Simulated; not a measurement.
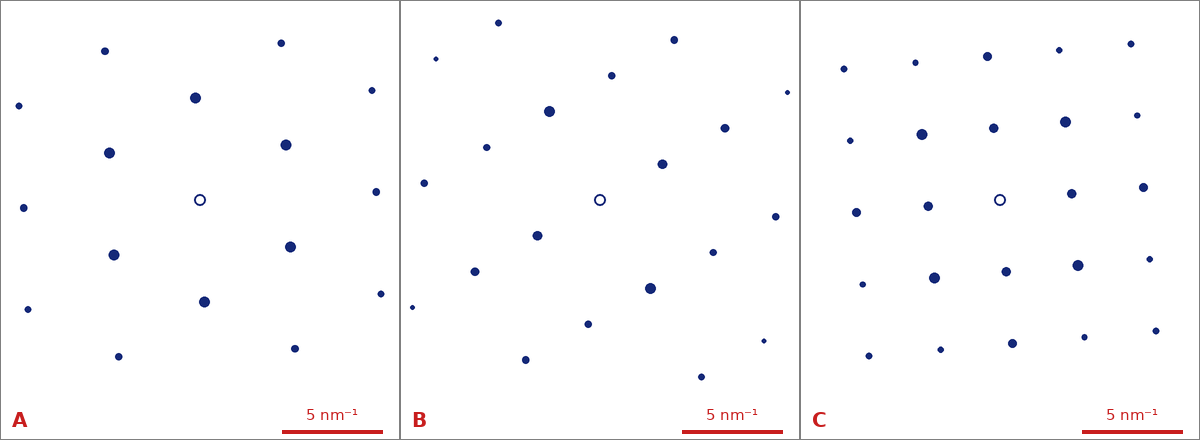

The patterns are kinematic simulations for 120 kV electrons (no multiple scattering; isotropic B = 0.5 Å²).

All three come from NbO, space group Pm-3m (No. 221), a = 2.78 Å. Structure: the input geometry of an electronic-structure calculation (not necessarily at equilibrium); the starting structure was generated, so it need not be a known form of this composition.

### Assign the zone axes [001], [110], [111] to A, B and C.

A is [111]: hexagonal net of -1 1 0 at d = 1.96 Å and -1 0 1 at d = 1.96 Å, at 60.0°. B is [110]: rectangular net of 0 0 1 at d = 2.78 Å and 1 -1 0 at d = 1.96 Å, at 90.0°. C is [001]: square net of 1 0 0 at d = 2.78 Å and 0 1 0 at d = 2.78 Å, at 90.0°.

Timing: the run behind this (2 SCF iterations) took 12 s (wall time) on 4 threads of Intel Xeon at 2.5 GHz (Skylake/Cascade Lake). Shared host; development build.
